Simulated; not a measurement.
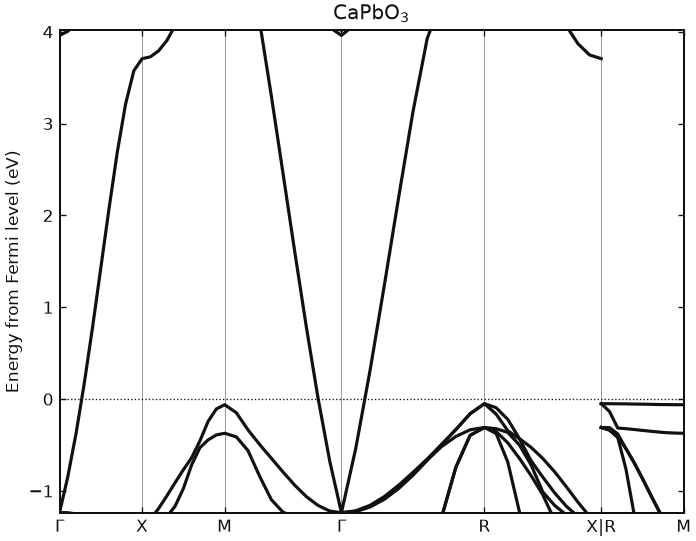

Write a caption that states what the plot shows.

Band structure of cubic perovskite-type CaPbO$_{3}$, space group Pm-3m (No. 221), 5 atoms in the cell, relaxed with r2SCAN (cubic a = 4.192 Å). PBE, built-in PAW set, no spin polarisation, no spin-orbit coupling, 6×6×6 k mesh, 420 eV cutoff, Fermi-Dirac smearing of 0.02 eV. Energies are counted from the Fermi level.

A metal: 1 band crosses the Fermi level along this path. At Γ the nearest levels lie 1.24 eV below and 3.96 eV above the Fermi level.

Spin-orbit coupling is left out, which matters for Pb. The cell is at 5 GPa in this functional. The cell was built by a generator and needn't be a form met in nature. Bands are joined in order of energy, so crossings between the computed points show as kinks or gaps.

Time and hardware: the PBE band structure behind this (5 atoms in its input) took 1.7 s of wall time on 2 threads of AMD EPYC 7R13 (Zen 3), with a peak memory of 0.57 GiB. The host was shared, and the program was a development build.
